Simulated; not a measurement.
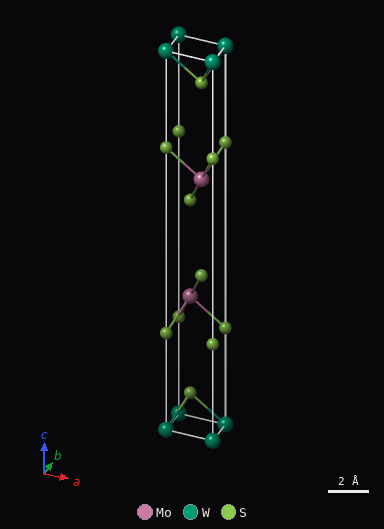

The image is a ball-and-stick drawing of a crystal, viewed slightly off an axis. The conventional unit cell is drawn as a box. Cell: a = 3.20 Å, b = 3.20 Å, c = 20.14 Å, α = 90.00°, β = 90.00°, γ = 120.00°.

Provenance: a structure type filled with these elements by a generator (whether the compound takes this form wasn't checked). Earlier steps of the study may have refined or changed the cell and positions. The program was used for an electronic-structure calculation on it.

**State composition, symmetry and coordination.**

The compound is Mo$_{2}$WS$_{6}$. It belongs to space group P-3m1 (No. 164) and has a primitive hexagonal lattice. Cell content 2 Mo, 1 W, 6 S; Z = 1. Mo bonds to six S in a distorted octahedral arrangement at about 2.4 Å. W is linked to six S in a distorted octahedral arrangement at about 2.4 Å. S takes three kinds of site: 2d with three W in a trigonal pyramidal arrangement at about 2.4 Å; 2d with three Mo in a trigonal pyramidal arrangement at about 2.4 Å; 2c with three Mo in a trigonal pyramidal arrangement at about 2.4 Å. Some metal-metal contacts may not be counted. The contacts within bonding distance build MoS2 and WS2 layers parallel to (001).

The numbers come from an electronic-structure code, DFT PBE, scalar-relativistic, plane waves, PAW, using an energy cutoff of 420 eV, a 12×12×2 mesh of k-points, Gaussian smearing of 0.1 eV, no spin polarisation.

**What is the band gap, if any?**

No gap: in this calculation bands cross the Fermi level.

**Give the Bader charge of each element.**

Mo +1.30 e; W +1.45 e; S -0.72 to -0.65 e.

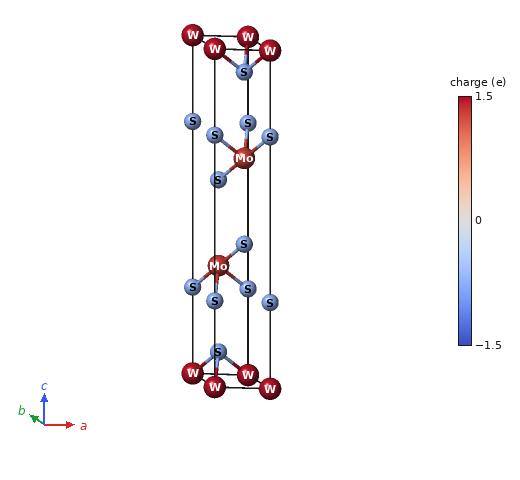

The atoms coloured by those charges. The run's cell of 9 atoms is drawn.

**Does this geometry sit at a stationary point of the energy?**

Yes. All forces vanish to within 0.01 eV/Å. The pressure is 0.0 GPa, close to zero.

Run time: the PBE single point behind this (9 atoms in its input) took 2.6 min on one thread of Intel Xeon Platinum 8375C (Ice Lake), with a peak memory of 1 GiB. Launch command: `dft run input.yaml --threads 1 --pin off --max-ram 2560MiB --backend cpu --events-out ev --progress --plain --runs-dir out`. The host was shared with other jobs. The program was a development build.
